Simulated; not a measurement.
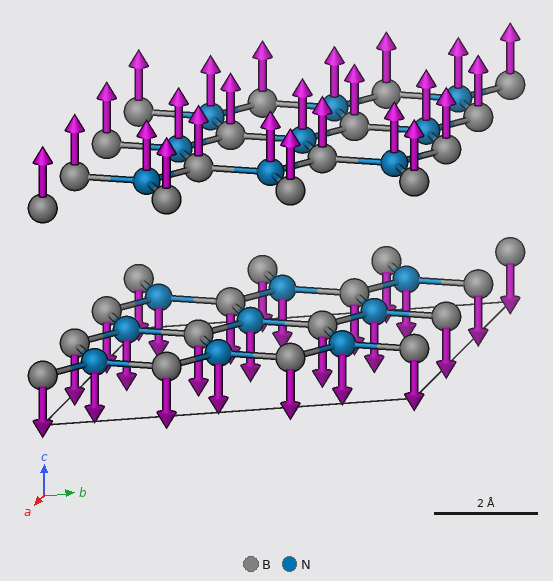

Normal modes of a free-standing layer of BN (a generated structure), space group P-3m1 (No. 164), at the zone centre. The optical levels lie at 24 (×2), 74, 797, 802, 1353 (×4) cm⁻¹. One mode is drawn. The purple arrows are the displacements of the atoms (eigenvector over the root of the mass), of arbitrary overall length and sign. The picture is a ball-and-stick view of the 3 × 3 repeat of the cell, outlined in the plane, without the vacuum, seen slightly off an axis.

The calculation used DFT PBE+D3(BJ), scalar-relativistic, plane waves, PAW. (plane-wave cutoff 420 eV; k-point mesh 12 × 12 × 1; occupations fixed; no spin polarisation)

Frequencies are those without the non-analytic (LO–TO) term.

**Which of these frequencies is the drawn mode's?**

The level at 74 cm⁻¹. This is the A₁g mode, optical level 2 of 5, counted from below (close levels taken together), Raman-active by symmetry. All motion is along c of the drawn cell; whole layers move rigidly against one another; the kinetic energy is shared as N 56 %, B 44 %.

Timing: the PBE+D3(BJ) phonon run behind this took 5.6 min of wall time on one thread of Intel Xeon at 2.7 GHz, with a peak memory of 0.77 GiB. Launch command: `dft run input.yaml --threads 1 --pin off --max-ram 2560MiB --backend cpu --events-out ev --progress --plain --runs-dir out`. The host was shared, so the time is rough. The program was a development build.
